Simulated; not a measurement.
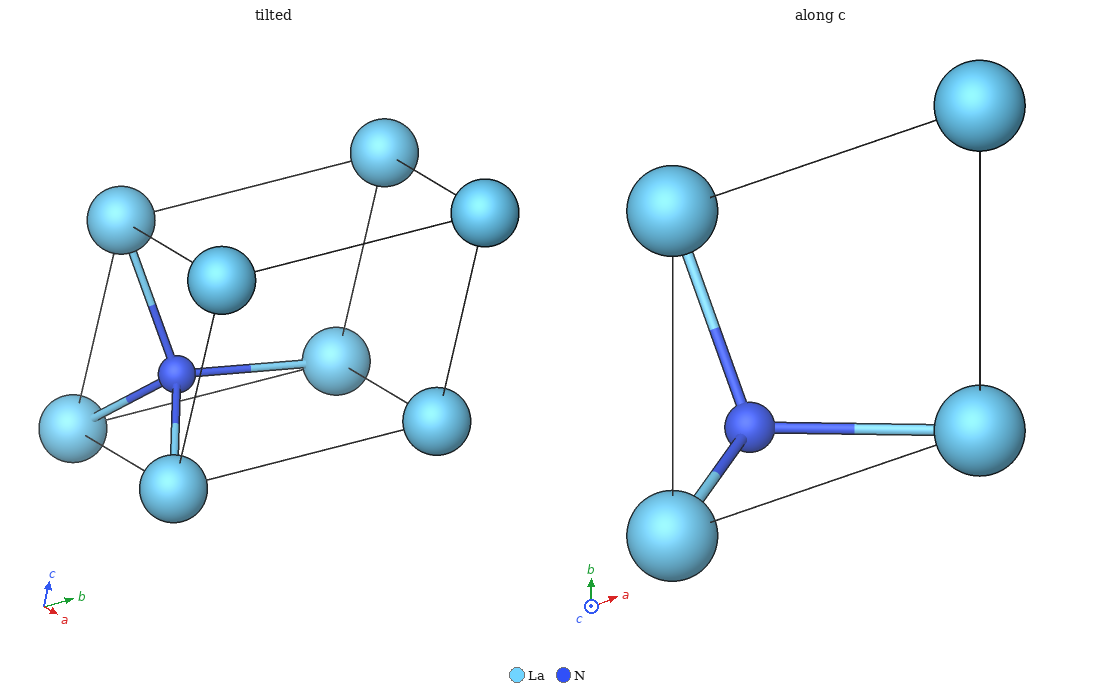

Shown here is a ball-and-stick view of the crystal, taken slightly off an axis and along the c axis. The wireframe shows the simulation cell.

Here is the input:
```yaml
crystal:
  lattice:
    - [-0.0579257789, 2.7864944492, 2.7864944492]
    - [2.7864944492, -0.0579257789, 2.7864944492]
    - [2.7864944492, 2.7864944492, -0.0579257789]
  atoms:
    - { symbol: La, position: [-0.001161578, -0.001161578, -0.001161578] }
    - { symbol: "N", position: [0.251161578, 0.251161578, 0.251161578] }
kpoints:
  mp_grid: { grid: [6, 6, 6] }
  band_path:
    path:
      - [0.0, 0.0, 0.0]
      - [-0.5, -0.5, 0.0]
      - [-0.375, -0.375, 0.25]
      - [-0.375, 0.0, 0.375]
      - [0.0, 0.0, 0.5]
      - [-0.5, -0.25, 0.25]
    npoints: 1
hamiltonian:
  xc: hse06
scf:
  occupations: { method: fixed }
  n_extra_bands: 4
output:
  forces: true
  stress: true
  eigenvalues: true
```

Level of theory and settings: unnamed code, DFT, HSE06, plane waves, PAW, a cutoff energy of 420 eV, Brillouin-zone sampling on a 6×6×6 mesh, no spin polarisation.

**How large a gap does the method give, if there is one?**

A semiconductor at this level, with a gap of 2.15 eV, indirect; the smallest direct gap is 3.17 eV.

**How far is the cell from zero pressure?**

The computed pressure is -1.9 GPa (stretched: it would shrink).

The structure comes from a structure type filled with these elements by a generator (whether the compound takes this form wasn't checked). The cell was then strained or its atoms displaced on purpose. A calculation with the program used it as input.

The HSE06 single point behind this (2 atoms in its input) took 42 s of wall time on 4 threads (processor not recorded). The program was a development build.
